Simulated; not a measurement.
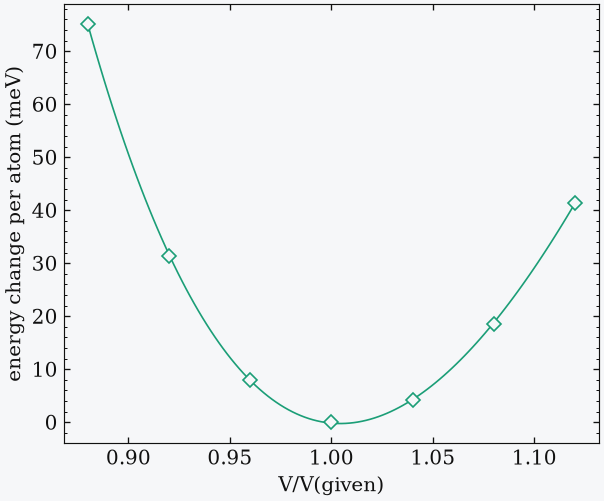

The figure shows the energy change per atom against V/V(given) for Ge, space group Fm-3m (No. 225).

Structure:
```cif
data_structure
_symmetry_space_group_name_H-M 'P 1'
_symmetry_Int_Tables_number 1
_cell_length_a 2.9928
_cell_length_b 2.9928
_cell_length_c 2.9928
_cell_angle_alpha 60.000
_cell_angle_beta 60.000
_cell_angle_gamma 60.000
_cell_volume 18.95
loop_
_atom_site_label
_atom_site_type_symbol
_atom_site_fract_x
_atom_site_fract_y
_atom_site_fract_z
_atom_site_occupancy
Ge1 Ge 0.00000 0.00000 0.00000 1
```

Computed with an electronic-structure code: plane-wave DFT, scalar-relativistic PAW made under PBE with cores redone for the functional, no dispersion; the given relaxed cell is scaled uniformly, energy at zero smearing counts from the unscaled cell, pressure at the given Fermi-Dirac smearing is positive in compression. Level: r2SCAN, no spin polarisation.

- wave cutoff: 500 eV
- smearing width: 0.1 eV
- k mesh: 14×14×14

V(given) is 18.95 Å³/atom.

This calculation gives: equilibrium volume 19.04 Å³/atom and bulk modulus 64.6 GPa.

Now the level changes from r2SCAN to PBE, each curve being scaled from that level's own relaxed cell. The second calculation uses wave cutoff 420 eV. Predict the effect.

The equilibrium volume rises from 19.04 to 19.67 Å³/atom (+3.3 %) and the bulk modulus falls from 64.6 to 60.8 GPa (−5.9 %).

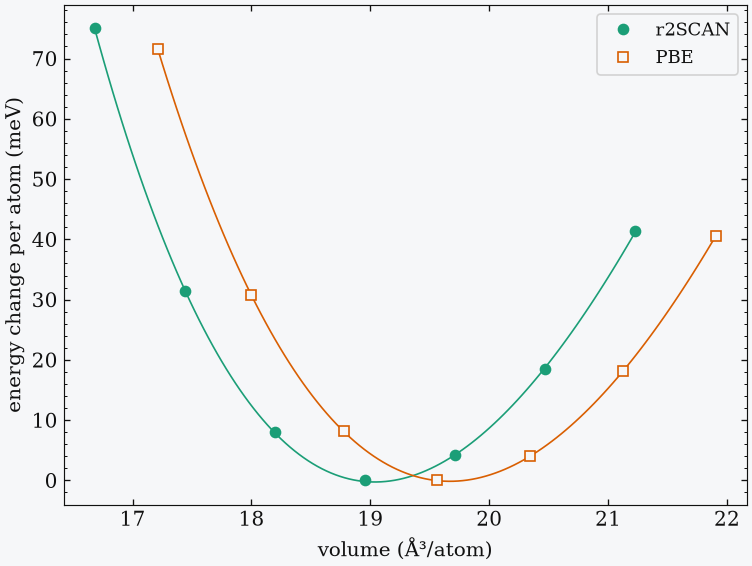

The two results together.

V0 and the bulk modulus come from third-order Birch–Murnaghan fits.

Wall times: PBE equation of state (7 runs), 2.2 to 4 s each; r2SCAN equation of state (7 runs), 3.8 to 5.6 s each. They ran on one thread of Intel Xeon Platinum 8259CL (Skylake/Cascade Lake). Launch command: `dft run input.yaml --threads 1 --pin off --max-ram 3584MiB --backend cpu --events-out ev --progress --plain --runs-dir out`. Each time covers all that its run computed. The hosts were shared with other jobs. The program was a development build.
